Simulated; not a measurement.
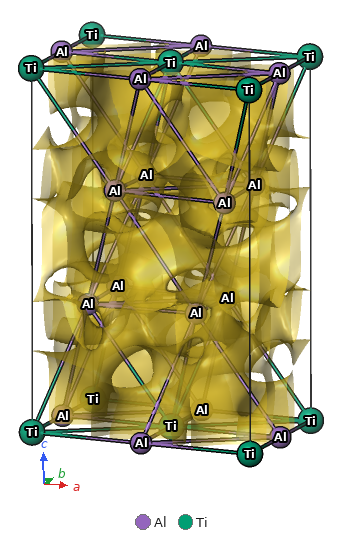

Figure. TiAl5. Isosurface of the ELF at 0.55 (yellow), seen slightly off an axis. Only the valence region is drawn (cores and ρ < 0.01 e/Å³ removed). Sticks mark near contacts.

Space group P2/m (the run itself found P-1); a generated structure, not necessarily the stable one; computed without spin polarisation.

All numbers below come from DFT PBE, scalar-relativistic, plane waves, PAW.

In a PAW calculation such maps are meaningful between the atoms, not at the nuclei.

Describe the localisation domains.

At this value the surface marks out one network that runs through the whole crystal, counted in one cell of 12 atoms. Regions shared between cells count once.

Values along some short contacts:
Al–Al (2.80 Å): the ELF peaks at about 0.60 between the atoms. Ti–Ti (2.80 Å): the ELF is about 0.35 at the midpoint.

Does the calculation make it a metal, or give it a gap?

It is metallic or semimetallic at this level of theory: no gap opens.

Time and hardware: the PBE single point behind this (12 atoms in its input) took 31 s of wall time on 4 threads of Intel Xeon Platinum 8259CL (Skylake/Cascade Lake), with a peak memory of 1 GiB. The host was shared, and the program was a development build.
